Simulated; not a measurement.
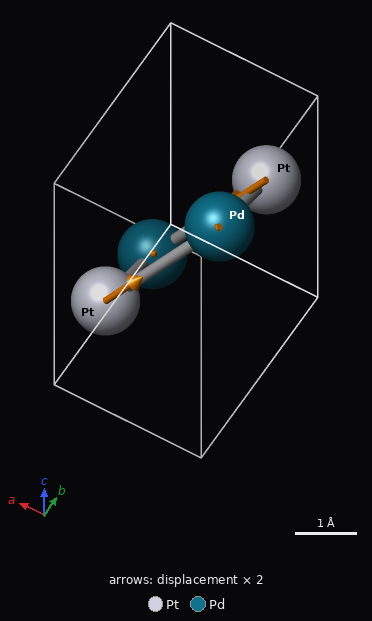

This is a relaxation of solid PdPt (a generated structure, set up in Cmcm). The starting structure is drawn; orange arrows show the displacements (the part carried along by the change of the cell is left out), 2 times their true length.

A ball-and-stick model of the cell of the calculation, seen from a free direction.

The start is a swapped structure.

These are results of DFT, PAW plane waves, PBE, spin-orbit, not measurements. (plane-wave cutoff 420 eV; k-point mesh 6 × 6 × 5; occupations fermi dirac; smearing width 0.0826 eV; spin-orbit; potentials kind: paw_fr; cell and atoms relaxed; force threshold 0.03 eV/Å; at most 40 steps)

### Atoms of which element are displaced furthest, and by how much?

Platinum: up to 0.47 Å, against 0.05 Å for palladium.

### What happened in the run?

The largest moves relative to the cell, 0.47 Å, are those of Pt atoms. By element the largest moves are Pt 0.47 Å, Pd 0.05 Å. Cell: a 3.231 → 2.697 Å (−16.5 %), b 5.049 → 5.489 Å (+8.7 %), c 4.054 → 4.268 Å (+5.3 %), γ 71.3° → 75.8°. Volume −2.2 %. Some distances before and after: Pd–Pd 3.231 → 2.697 Å, Pt–Pt 3.231 → 2.697 Å, Pd–Pt 2.504 → 2.974 Å, Pt–Pt 3.400 → 2.936 Å. The space group stays Cmcm (No. 63). Over 10 accepted moves (12 points after the start) the energy falls by 634 meV per atom. With the target pressure of 5 GPa, the enthalpy E + pV changes by −645 meV per atom. Largest force component: 5.7 eV/Å at the start, 0.011 eV/Å at the end. Pressure: 26.45 GPa at the start and 5.01 GPa at the end. At 2 points the geometry stayed and the basis and grid were re-selected for the new cell (energy shift of 0.9 meV per atom at most each time). The program noted that the starting moments weren't kept.

Time and hardware: the run behind this (4 atoms in its input) took 13 min (wall time) on 2 threads of Arm Neoverse V1. The command was `dft run input.yaml --threads 2 --pin off --max-ram 3584MiB --backend cpu --events-out ev --progress --plain --runs-dir out`. The host was shared, so the time is rough. The program was a development build.
